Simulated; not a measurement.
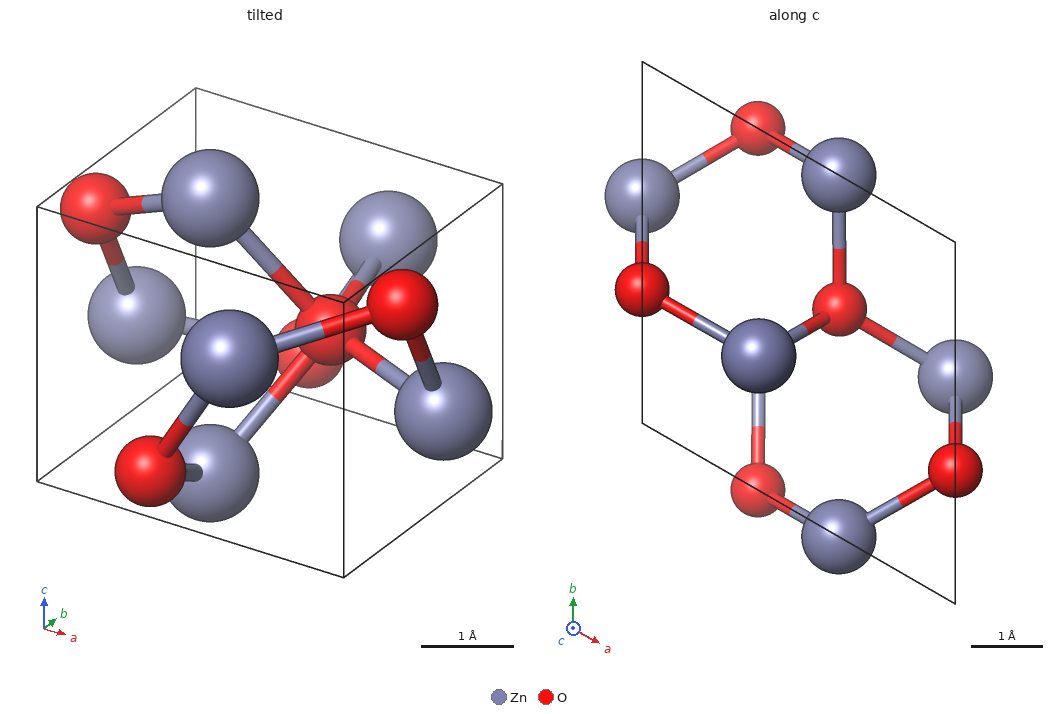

Structure drawing (ball-and-stick), viewed slightly off an axis and along the c axis. The edges of the conventional unit cell are marked. Cell: a = 5.16 Å, b = 5.16 Å, c = 3.11 Å, α = 90.00°, β = 90.00°, γ = 120.00°.

It goes back to a structure type filled with these elements by a generator (whether the compound takes this form wasn't checked). Earlier steps of the study may have refined or changed the cell and positions. It went into a calculation with the program.

Summary of the structure:

The material is ZnO. The lattice is primitive hexagonal and the space group P3_221 (No. 154). With Z = 3, the cell contains 3 Zn, 3 O. Each Zn is bonded to four O in a distorted tetrahedral arrangement at about 2.0 Å. Each O is bonded to four Zn in a distorted tetrahedral arrangement at about 2.0 Å. The bonds build a three-dimensional framework.

Results below were computed with an electronic-structure code, DFT PBEsol, scalar-relativistic, plane waves, PAW; the settings were 420 eV cutoff, Brillouin-zone sampling on a 6×6×10 mesh, Gaussian smearing of 0.02 eV, no spin polarisation.

How large a gap does the method give, if there is one?

A semiconductor at this level, with a gap of 0.63 eV, direct.

What are the atomic charges by Bader's partition?

Zn +1.19 e; O -1.19 e.

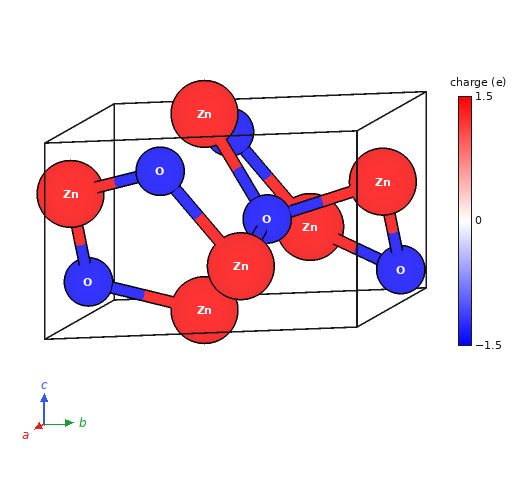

The atoms coloured by those charges. The run's cell of 6 atoms is drawn.

Is the structure in equilibrium?

No. The largest force is 0.06 eV/Å, on Zn. The pressure is -6.2 GPa, so the cell would contract.

Cost: the PBEsol single point behind this (6 atoms in its input) needed 2.6 min of wall time on one thread of Arm Neoverse V1, with a peak memory of 0.49 GiB. The command was `dft run input.yaml --threads 1 --pin off --max-ram 2560MiB --backend cpu --events-out ev --progress --plain --runs-dir out`. The host was shared, and the program was a development build.
